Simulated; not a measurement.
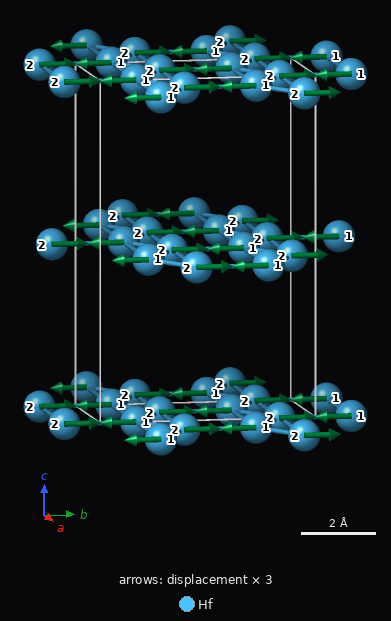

A relaxation of solid Hf (built on the C_69 type) (coarse preliminary run). The starting structure is drawn; green arrows show the displacements (the part carried along by the change of the cell is left out), magnified 3 times.

A ball-and-stick model of the conventional cell (4 times the calculation's cell), seen slightly off an axis. Lengths and directions refer to the drawn axes.

Case: C type (Fmmm, No. 69).

Computed with DFT PBE, scalar-relativistic, plane waves, PAW. Settings: plane-wave cutoff 420 eV; k-point mesh 6 × 6 × 6; occupations gaussian; smearing width 0.1 eV; no spin polarisation; cell and atoms relaxed; force threshold 0.04 eV/Å; at most 70 steps.

Question: What happened in the run?

Answer: Over 27 accepted moves (31 points after the start) the energy falls by 17.296 eV per cell of the calculation. The largest force component goes from 0.026 to 0.0016 eV/Å. The pressure goes from 99.09 to −0.06 GPa. The line search rejected the trial step at point 15 of the run, counted from 0. The SCF was repeated 3 times at an unchanged geometry on a basis and grid sized afresh for the cell, which shifted the energy by 0.889 eV per cell of the calculation at most. The largest moves relative to the cell, 0.34 Å, are those of Hf1 and Hf2. Hf1 goes along −b. The volume changes by −3.6 %, with a 3.436 → 3.180 Å (−7.4 %), b 5.952 → 10.804 Å (+81.5 %), c 9.369 → 5.376 Å (−42.6 %). Near-neighbour distances that change, for instance: Hf1–Hf1 3.436 → 5.631 Å, Hf1–Hf1 (another image) 4.990 → 3.123 Å, Hf1–Hf2 1.984 → 2.944 Å, Hf1–Hf1 (another image) 3.436 → 3.180 Å. New near contacts form: Hf1–Hf1 (4.99 → 3.12 Å), Hf2–Hf2 (4.99 → 3.12 Å). Bond angles that change, for instance: Hf1–Hf2–Hf1 120.0° → 65.4°, Hf1–Hf2–Hf1 120.0° → 147.3°, Hf1–Hf2–Hf2 150.0° → 122.7°. The space group stays Fmmm (No. 69).

Time and hardware: the PBE cell relaxation behind this (2 atoms in its input) took 2.8 min of wall time on one thread (processor not recorded). The program was a development build.
